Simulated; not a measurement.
**Geometry relaxation, with input and output: WO2 (part 3 of 3)**

WO2 (12 atoms in the cell); DFT, PBE, plane-wave PAW, default files, scalar-relativistic, spin-polarised; cutoff 420 eV, 8×8×8 k-mesh, Fermi–Dirac smearing of 0.05 eV, collinear spins. It belongs to a series of runs on one base structure; here: z stretched by -1 %, ions relaxed.

Geometry of the input (Å; fractional positions):
```
5.5769  0.0000  0.0000
0.0000  4.8986  0.0000
-2.8900  0.0000  4.8229
W  0.2304  0.9934  0.0144
W  0.7696  0.4934  0.4856
W  0.7696  0.0066  0.9856
W  0.2304  0.5066  0.5144
O  0.1135  0.2200  0.2351
O  0.8865  0.7200  0.2649
O  0.8865  0.7800  0.7649
O  0.1135  0.2800  0.7351
O  0.3906  0.6983  0.2975
O  0.6094  0.1983  0.2025
O  0.6094  0.3017  0.7025
O  0.3906  0.8017  0.7975
```

Output, continued:
```
  k-point 1 ↑: bands = ["-60.7113", "-60.7075", "-60.6092", "-60.6090", "-25.5378", "-25.5337", "-25.2245", "-25.2232", "-25.0769", "-25.0757", "-25.0546", "-25.0492", "-24.8827", "-24.8816", "-24.3098", "-24.2869", "-6.7700", "-5.8466", "-5.8221", "-5.7635", "-4.8159", "-4.7829", "-4.6842", "-4.6097", "5.1270", "5.5334", "5.9478", "5.9839", "6.0567", "6.0704", "6.2350", "8.0691", "8.1067", "8.4162", "8.5188", "8.7365", "8.8772", "9.0454", "9.2744", "9.5263", "9.5737", "10.0539", "10.2151", "10.4538", "10.4964", "10.7104", "10.9353", "11.5821", "12.5702", "12.8610", "13.6922", "13.7318", "14.5091", "15.9953", "16.0694", "16.1841", "16.2207", "17.9356", "18.2649", "18.3430", "18.3931", "18.5083", "18.6914", "18.7057", "20.2685", "20.3528", "21.7961", "21.8081"]
  k-point 2 ↑: bands = ["-60.7108", "-60.7080", "-60.6092", "-60.6090", "-25.5360", "-25.5328", "-25.2123", "-25.2119", "-25.0905", "-25.0887", "-25.0549", "-25.0506", "-24.8826", "-24.8817", "-24.3072", "-24.2895", "-6.5908", "-5.7772", "-5.7238", "-5.6767", "-5.0396", "-4.8826", "-4.8002", "-4.7601", "5.4682", "5.7846", "6.1548", "6.1950", "6.3821", "6.3840", "6.5751", "7.7536", "7.7651", "8.1657", "8.3866", "8.5009", "8.5663", "8.7480", "9.0276", "9.5619", "9.6011", "9.8251", "10.0247", "10.0350", "10.1793", "10.6334", "10.7252", "11.4194", "12.8827", "13.0588", "14.2234", "14.2924", "15.0127", "15.9901", "16.0316", "16.2298", "16.4263", "17.5382", "18.4208", "18.4677", "18.6213", "18.7897", "19.0003", "19.0628", "20.0437", "20.1229", "21.2362", "21.2829"]
  k-point 169 ↓: bands = ["-60.7029", "-60.7029", "-60.6157", "-60.6157", "-25.3708", "-25.3708", "-25.1966", "-25.1966", "-25.0730", "-25.0730", "-25.0612", "-25.0612", "-24.9112", "-24.9112", "-24.4874", "-24.4874", "-5.7963", "-5.7963", "-5.7198", "-5.7198", "-5.1021", "-5.1021", "-4.9928", "-4.9928", "5.8428", "5.8428", "6.3128", "6.3128", "6.8695", "6.8695", "7.3906", "7.3906", "7.9338", "7.9338", "8.3359", "8.3359", "8.7217", "8.7217", "8.7678", "8.7678", "9.4255", "9.4255", "9.7698", "9.7698", "10.6503", "10.6503", "10.7435", "10.7435", "13.1477", "13.1477", "14.0314", "14.0314", "15.6816", "15.6816", "16.1059", "16.1059", "16.7333", "16.7333", "16.9671", "16.9671", "18.8121", "18.8121", "19.4785", "19.4785", "20.4796", "20.4796", "20.9402", "20.9402"]
--- Relaxed structure (4 steps of the walk, 4 accepted, 0 SCFs on fresh bases) ---
  F+E_penalty+E_count = -46081.81186669 eV   max|allowed force component| = 1.115e-2 eV/Å
  atoms:
    - { symbol: W, position: [0.2305521345834858, 0.9929658928621025, 0.015055372388570227] }
    - { symbol: W, position: [0.7694478654165142, 0.49296589286210246, 0.48494462761142976] }
    - { symbol: W, position: [0.7694478654165141, 0.0070341071378976095, 0.9849446276114298] }
    - { symbol: W, position: [0.23055213458348578, 0.5070341071378975, 0.5150553723885702] }
    - { symbol: O, position: [0.11568497303498353, 0.216147771994838, 0.23940650391739673] }
    - { symbol: O, position: [0.8843150269650164, 0.7161477719948379, 0.26059349608260335] }
    - { symbol: O, position: [0.8843150269650164, 0.7838522280051622, 0.7605934960826033] }
    - { symbol: O, position: [0.1156849730349836, 0.283852228005162, 0.7394065039173968] }
    - { symbol: O, position: [0.3888595069959596, 0.6941438883736862, 0.2943930400281523] }
    - { symbol: O, position: [0.6111404930040403, 0.19414388837368624, 0.2056069599718477] }
    - { symbol: O, position: [0.6111404930040404, 0.3058561116263138, 0.7056069599718477] }
    - { symbol: O, position: [0.38885950699595967, 0.8058561116263139, 0.7943930400281524] }
--- Löwdin populations: 12 sites ---
  site symbol       q [e]    m [muB]
     0      W     12.6253     0.0000
     1      W     12.6253     0.0000
     2      W     12.6253     0.0000
     3      W     12.6253     0.0000
     4      O      6.5864    -0.0000
     5      O      6.5864    -0.0000
     6      O      6.5864    -0.0000
     7      O      6.5864    -0.0000
     8      O      6.6796    -0.0000
     9      O      6.6796    -0.0000
    10      O      6.6796    -0.0000
    11      O      6.6796    -0.0000
  spilling = 0.004183 (of n_electrons = 104.000000)
```

File populations.tsv:
```
# site	symbol	l	j	q_up	q_dn
# orbitals = lowdin
# n_electrons = 104.000000
# spilling = 0.004183
0	W	0_5S	-	0.986095	0.986095
0	W	0_6S	-	0.234675	0.234675
0	W	1_5P	-	2.992978	2.992978
0	W	2_5D	-	2.098892	2.098892
1	W	0_5S	-	0.986095	0.986095
1	W	0_6S	-	0.234675	0.234675
1	W	1_5P	-	2.992978	2.992978
1	W	2_5D	-	2.098892	2.098892
2	W	0_5S	-	0.986095	0.986095
2	W	0_6S	-	0.234675	0.234675
2	W	1_5P	-	2.992978	2.992978
2	W	2_5D	-	2.098892	2.098892
3	W	0_5S	-	0.986095	0.986095
3	W	0_6S	-	0.234675	0.234675
3	W	1_5P	-	2.992978	2.992978
3	W	2_5D	-	2.098892	2.098892
4	O	0_2S	-	0.855395	0.855395
4	O	1_2P	-	2.437808	2.437808
5	O	0_2S	-	0.855395	0.855395
5	O	1_2P	-	2.437808	2.437808
6	O	0_2S	-	0.855395	0.855395
6	O	1_2P	-	2.437808	2.437808
7	O	0_2S	-	0.855395	0.855395
7	O	1_2P	-	2.437808	2.437808
8	O	0_2S	-	0.865688	0.865688
8	O	1_2P	-	2.474094	2.474094
9	O	0_2S	-	0.865688	0.865688
9	O	1_2P	-	2.474094	2.474094
10	O	0_2S	-	0.865688	0.865688
10	O	1_2P	-	2.474094	2.474094
11	O	0_2S	-	0.865688	0.865688
11	O	1_2P	-	2.474094	2.474094
```

File rho_z.tsv:
```
# z_ang	rho[e/angstrom^3]	rho_spin[e/angstrom^3]
# format = dft-planar-average/11
# lattice	5.576900000	0.000000000	0.000000000
# lattice	0.000000000	4.898600000	0.000000000
# lattice	-2.890048935	0.000000000	4.822940693
# sites	12
# site	74	1.242255436	4.864142723	0.072611168
# site	74	2.889620096	2.414842723	2.338859178
# site	74	1.444595628	0.034457277	4.750329525
# site	74	-0.202769031	2.483757277	2.484081515
# site	8	-0.046732986	1.058821476	1.154643370
# site	8	4.178608518	3.508121476	1.256826977
# site	8	2.733584050	3.839778524	3.668297323
# site	8	-1.491757453	1.390478524	3.566113716
# site	8	1.317820293	3.400333252	1.419840172
# site	8	2.814055240	0.951033252	0.991630174
# site	8	1.369030772	1.498266748	3.403100520
# site	8	-0.127204175	3.947566748	3.831310519
0.000000	7.968234e-1	9.172721e-9
0.140564	7.895637e-1	7.841312e-9
0.281128	7.650349e-1	4.896329e-9
0.421692	7.234492e-1	2.097741e-9
0.562256	6.808676e-1	6.352730e-12
0.702820	6.663140e-1	-1.737051e-9
0.843383	7.021881e-1	-3.315825e-9
0.983947	7.868266e-1	-4.447531e-9
1.124511	8.930489e-1	-4.528914e-9
1.265075	9.804780e-1	-3.611531e-9
1.405639	1.014161e0	-3.002727e-9
1.546203	9.804780e-1	-3.611531e-9
1.686767	8.930489e-1	-4.528914e-9
1.827331	7.868266e-1	-4.447531e-9
1.967895	7.021881e-1	-3.315825e-9
2.108459	6.663140e-1	-1.737051e-9
2.249023	6.808676e-1	6.352730e-12
2.389586	7.234492e-1	2.097741e-9
2.530150	7.650349e-1	4.896329e-9
2.670714	7.895637e-1	7.841312e-9
2.811278	7.968234e-1	9.172721e-9
2.951842	7.895637e-1	7.841312e-9
3.092406	7.650349e-1	4.896329e-9
3.232970	7.234492e-1	2.097741e-9
3.373534	6.808676e-1	6.352728e-12
3.514098	6.663140e-1	-1.737051e-9
3.654662	7.021881e-1	-3.315825e-9
3.795226	7.868266e-1	-4.447531e-9
3.935789	8.930489e-1	-4.528914e-9
4.076353	9.804780e-1	-3.611531e-9
4.216917	1.014161e0	-3.002727e-9
4.357481	9.804780e-1	-3.611531e-9
4.498045	8.930489e-1	-4.528914e-9
4.638609	7.868266e-1	-4.447531e-9
4.779173	7.021881e-1	-3.315825e-9
4.919737	6.663140e-1	-1.737051e-9
5.060301	6.808676e-1	6.352724e-12
5.200865	7.234492e-1	2.097741e-9
5.341429	7.650349e-1	4.896329e-9
5.481992	7.895637e-1	7.841312e-9
```

Trajectory as extended XYZ (Å, eV, eV/Å), 4 frames, from step=1 to step=4:
```
12
Lattice="5.5769 0.0000 0.0000 0.0000 4.8986 0.0000 -2.8900 0.0000 4.8229" Properties=species:S:1:pos:R:3:forces:R:3 step=1 energy=-46081.80848
W     1.2433    4.8660    0.0695    0.0051  -0.0066   0.0643
W     2.8885    2.4167    2.3419   -0.0051  -0.0066  -0.0643
W     1.4435    0.0326    4.7534   -0.0051   0.0066  -0.0643
W    -0.2017    2.4819    2.4810    0.0051   0.0066   0.0643
O    -0.0466    1.0777    1.1338    0.0131   0.0052   0.0271
O     4.1784    3.5270    1.2776   -0.0131   0.0052  -0.0271
O     2.7334    3.8209    3.6891   -0.0131  -0.0052  -0.0271
O    -1.4916    1.3716    3.5453    0.0131  -0.0052   0.0271
O     1.3187    3.4208    1.4348   -0.0051  -0.0613   0.0172
O     2.8131    0.9715    0.9767    0.0051  -0.0613  -0.0172
O     1.3681    1.4778    3.3882    0.0051   0.0613  -0.0172
O    -0.1263    3.9271    3.8462   -0.0051   0.0613   0.0172
12
Lattice="5.5769 0.0000 0.0000 0.0000 4.8986 0.0000 -2.8900 0.0000 4.8229" Properties=species:S:1:pos:R:3:forces:R:3 step=2 energy=-46081.81008
W     1.2414    4.8642    0.0732    0.0319  -0.0030   0.0021
W     2.8905    2.4149    2.3382   -0.0319  -0.0030  -0.0021
W     1.4455    0.0344    4.7497   -0.0319   0.0030  -0.0021
W    -0.2037    2.4837    2.4847    0.0319   0.0030   0.0021
O    -0.0477    1.0765    1.1389    0.0140  -0.0428  -0.0042
O     4.1796    3.5258    1.2725   -0.0140  -0.0428   0.0042
O     2.7345    3.8221    3.6840   -0.0140   0.0428   0.0042
O    -1.4927    1.3728    3.5504    0.0140   0.0428  -0.0042
O     1.3173    3.4130    1.4331    0.0074  -0.0031  -0.0081
O     2.8146    0.9637    0.9784   -0.0074  -0.0031   0.0081
O     1.3696    1.4856    3.3899   -0.0074   0.0031   0.0081
O    -0.1277    3.9349    3.8445    0.0074   0.0031  -0.0081
12
Lattice="5.5769 0.0000 0.0000 0.0000 4.8986 0.0000 -2.8900 0.0000 4.8229" Properties=species:S:1:pos:R:3:forces:R:3 step=3 energy=-46081.81091
W     1.2419    4.8641    0.0731    0.0067   0.0022  -0.0040
W     2.8900    2.4148    2.3384   -0.0067   0.0022   0.0040
W     1.4450    0.0345    4.7499   -0.0067  -0.0022   0.0040
W    -0.2032    2.4838    2.4846    0.0067  -0.0022  -0.0040
O    -0.0471    1.0718    1.1429    0.0059  -0.0261   0.0026
O     4.1790    3.5211    1.2686   -0.0059  -0.0261  -0.0026
O     2.7340    3.8268    3.6801   -0.0059   0.0261  -0.0026
O    -1.4922    1.3775    3.5543    0.0059   0.0261   0.0026
O     1.3175    3.4096    1.4297    0.0064   0.0018  -0.0104
O     2.8144    0.9603    0.9818   -0.0064   0.0018   0.0104
O     1.3694    1.4890    3.3933   -0.0064  -0.0018   0.0104
O    -0.1276    3.9383    3.8411    0.0064  -0.0018  -0.0104
12
Lattice="5.5769 0.0000 0.0000 0.0000 4.8986 0.0000 -2.8900 0.0000 4.8229" Properties=species:S:1:pos:R:3:forces:R:3 step=4 energy=-46081.81187
W     1.2423    4.8641    0.0726   -0.0111  -0.0001  -0.0038
W     2.8896    2.4148    2.3389    0.0111  -0.0001   0.0038
W     1.4446    0.0345    4.7503    0.0111   0.0001   0.0038
W    -0.2028    2.4838    2.4841   -0.0111   0.0001  -0.0038
O    -0.0467    1.0588    1.1546   -0.0049   0.0046   0.0042
O     4.1786    3.5081    1.2568    0.0049   0.0046  -0.0042
O     2.7336    3.8398    3.6683    0.0049  -0.0046  -0.0042
O    -1.4918    1.3905    3.5661   -0.0049  -0.0046   0.0042
O     1.3178    3.4003    1.4198    0.0023   0.0060  -0.0078
O     2.8141    0.9510    0.9916   -0.0023   0.0060   0.0078
O     1.3690    1.4983    3.4031   -0.0023  -0.0060   0.0078
O    -0.1272    3.9476    3.8313    0.0023  -0.0060  -0.0078
```

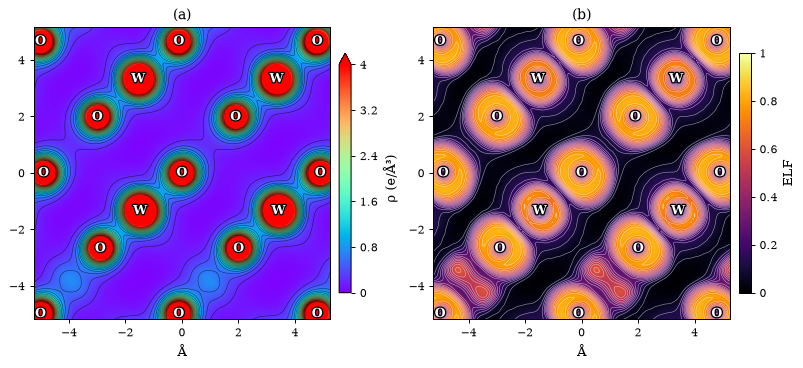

Figure 1. (a) valence pseudo-density; (b) ELF on the (101) plane of the conventional cell. The section cuts through W and O sites. W–O (1.96 Å): ρ at the midpoint is about 0.94 e/Å³; the ELF peaks at about 0.85 in the valence shell of O, 0.6 Å from its nucleus, and drops to about 0.20 between the two atoms (a polar contact without a shared pair, in a metal). W–O (1.99 Å): ρ at the midpoint is about 0.87 e/Å³; the ELF peaks at about 0.85 in the valence shell of O, 0.6 Å from its nucleus, and drops to about 0.20 between the two atoms (a polar contact without a shared pair, in a metal). Away from the nuclei the density in this plane falls to 0.02 e/Å³ at its lowest. The strong features right at W lie inside the PAW spheres (semicore, d or f shells) and say nothing about bonding. The plotted fields are those of the smooth pseudo-waves, so they aren't physical inside the PAW spheres.

The run behind this (12 atoms in its input) needed 3.4 min on 4 threads of Intel Xeon Platinum 8259CL (Skylake/Cascade Lake), with a peak memory of 2.6 GiB. Command: `dft run input.yaml --threads 4 --pin off --max-ram 8192MiB --backend cpu --events-out ev --progress --plain --runs-dir out`. The host was shared with other jobs. The program was a development build.
